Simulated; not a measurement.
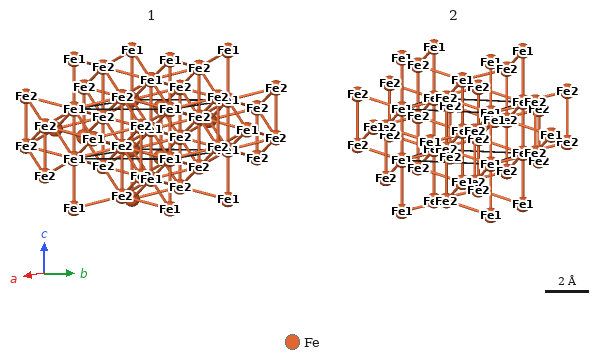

Two geometries of crystalline Fe (a generated structure, set up in I4_1/amd), drawn at one scale. One is the start of a relaxation, the other its converged end. The picture is a ball-and-stick view of the conventional cell (2 times the calculation's cell), seen slightly off an axis. Lengths and directions refer to the drawn axes.

These are results of an electronic-structure code, DFT, PBEsol, plane waves (420 eV) with PAW, scalar-relativistic, not measurements. Settings: plane-wave cutoff 420 eV; k-point mesh 14 × 14 × 10; occupations fermi dirac; smearing width 0.05 eV; collinear spin; cell and atoms relaxed; force threshold 0.01 eV/Å; at most 60 steps.

Which of the two is the end point?

Structure 1 is the relaxed one. Phase: beta-Sn type. No atom moves by more than 0.005 Å relative to the cell. Cell: a = b 4.491 → 4.567 Å (+1.7 %), c 2.452 → 2.379 Å (−3.0 %), γ 90.0° → 124.7°. Volume −17.5 %. Near-neighbour distances that change, for instance: Fe1–Fe1 3.404 → 2.434 Å, Fe1–Fe1 (another image) 2.452 → 2.379 Å, Fe1–Fe2 2.328 → 2.359 Å. New near contacts form: Fe1–Fe1 (3.40 → 2.43 Å), Fe2–Fe2 (3.40 → 2.43 Å). Bond angles that change, for instance: Fe2–Fe1–Fe2 94.0° → 126.6°, Fe2–Fe1–Fe2 94.0° → 61.9°. The space group (tolerance 0.01 Å) goes from I4_1/amd (No. 141) to C2/c (No. 15). The energy falls by 548 meV per atom in 20 accepted moves (24 points after the start). Largest force component: 0.0023 eV/Å at the start, under 0.0001 eV/Å at the end. Pressure: −11.79 GPa at the start and 0.00 GPa at the end. The line search rejected the trial step at point 12 of the run, counted from 0. At 3 points the geometry stayed and the basis and grid were re-selected for the new cell (energy shift of 56.0 meV per atom at most each time). The program noted that a PAW file was made for another functional than the run's.

Timing: the PBEsol relaxation behind this (2 atoms in its input) needed 13 min of wall time on 2 threads of Arm Neoverse V2. The host was shared with other jobs. The program was a development build.
